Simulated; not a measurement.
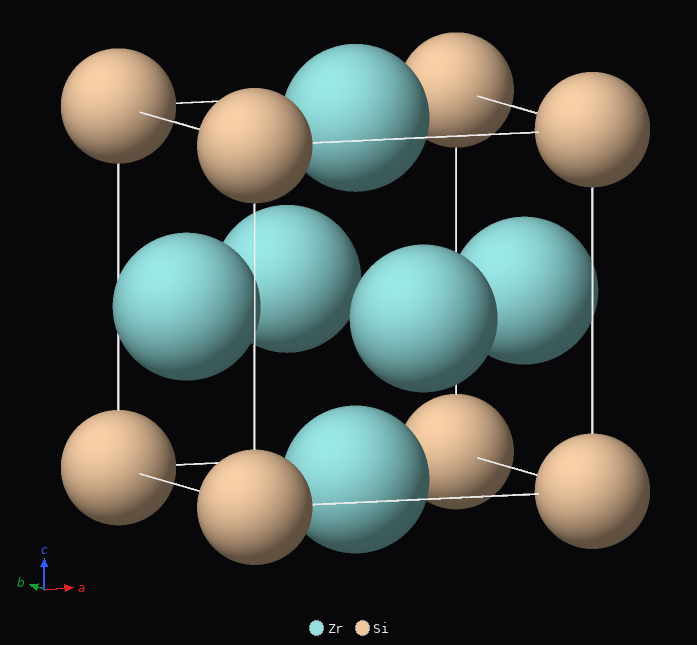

Crystal structure, spheres-only style, seen slightly off an axis. The parallelepiped is the conventional unit cell. Cell: a = 4.31 Å, b = 4.31 Å, c = 4.31 Å, α = 90.00°, β = 90.00°, γ = 90.00°.

Provenance: a random cell made by a generator, so it need not be a real form of the compound. Earlier steps of the study, as a rule a relaxation of our own, may have changed the cell and positions, so they can lie some per cent off the listed ones. It went into a calculation with the program.

What structure is drawn here?

Answer. Composition: Zr₃Si. Space group Pm-3m (No. 221), lattice primitive cubic. In terms of structure types, this is Cu₃Au (L1₂) type. The cell comprises 1 formula unit: 3 Zr, 1 Si. Each Zr atom is coordinated by eight Zr and four Si in a cuboctahedral arrangement (about 3.0 Å to Zr, 3.0 Å to Si). Each Si atom is coordinated by twelve Zr in a cuboctahedral arrangement at about 3.0 Å.

Results below were computed with an electronic-structure code, DFT PBE, scalar-relativistic, plane waves, PAW; the settings were 420 eV cutoff, k-point mesh 12×12×12, Gaussian smearing of 0.1 eV, no spin polarisation.

Is the electronic structure metallic or gapped?

Answer. A metal: bands cross the Fermi level.

List the Bader charges.

Answer. Zr +0.56 e; Si -1.68 e.

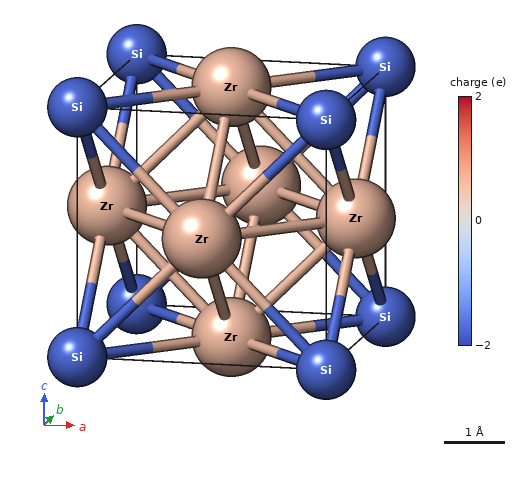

The atoms coloured by those charges. The run's cell of 4 atoms is drawn.

Is this the optimised geometry for these settings?

Answer. Yes. All forces vanish to within 0.01 eV/Å. The pressure is 0.0 GPa, close to zero.

Run time: the PBE single point behind this (4 atoms in its input) took 91 s of wall time on one thread of Intel Xeon at 2.5 GHz (Skylake/Cascade Lake), with a peak memory of 0.48 GiB. The command was `dft run input.yaml --threads 1 --pin off --max-ram 2560MiB --backend cpu --events-out ev --progress --plain --runs-dir out`. The host was shared with other jobs. The program was a development build.
